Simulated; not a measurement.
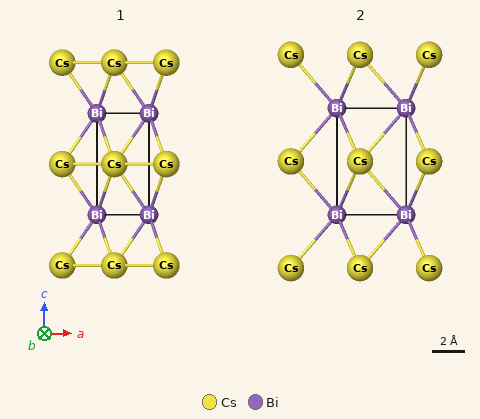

Two geometries of a crystal of CsBi (a generated structure, set up in P-6m2), drawn at one scale. One is the start of a relaxation, the other its converged end. A ball-and-stick model of the cell of the calculation, seen along the b axis.

Computed with DFT PBE, scalar-relativistic, plane waves, PAW. Set-up: plane-wave cutoff 420 eV; k-point mesh 12 × 12 × 8; occupations gaussian; smearing width 0.1 eV; no spin polarisation; cell and atoms relaxed; force threshold 0.01 eV/Å; at most 80 steps.

Q: Which geometry has the lower energy?

A: Structure 1 is the relaxed one. Over 9 accepted moves (10 points after the start) the energy falls by 0.868 eV per cell of the calculation. All forces vanish by symmetry, so only the cell relaxes. Pressure: −2.04 GPa at the start and −0.01 GPa at the end. The SCF was repeated once at an unchanged geometry on a basis and grid sized afresh for the cell, which shifted the energy by 1.6 meV per cell of the calculation at most. The atoms keep their places relative to the cell (all moves are under 0.005 Å). Cell: a = b 5.144 → 3.875 Å (−24.7 %), c 6.876 → 6.540 Å (−4.9 %). Volume −46.0 %. Near-neighbour distances that change, for instance: Cs–Cs 5.144 → 3.875 Å, Bi–Cs 4.543 → 3.962 Å. Among the angles between lasting bonds that change: Bi–Cs–Bi 98.4° → 111.2°, Cs–Bi–Cs 98.4° → 111.2°, Bi–Cs–Bi 69.0° → 58.5°. The space group stays P-6m2 (No. 187). The run took 4 min on 1 thread of Intel(R) Xeon(R) Platinum 8488C (Sapphire Rapids), on a shared host, peak memory 0.67 GiB.
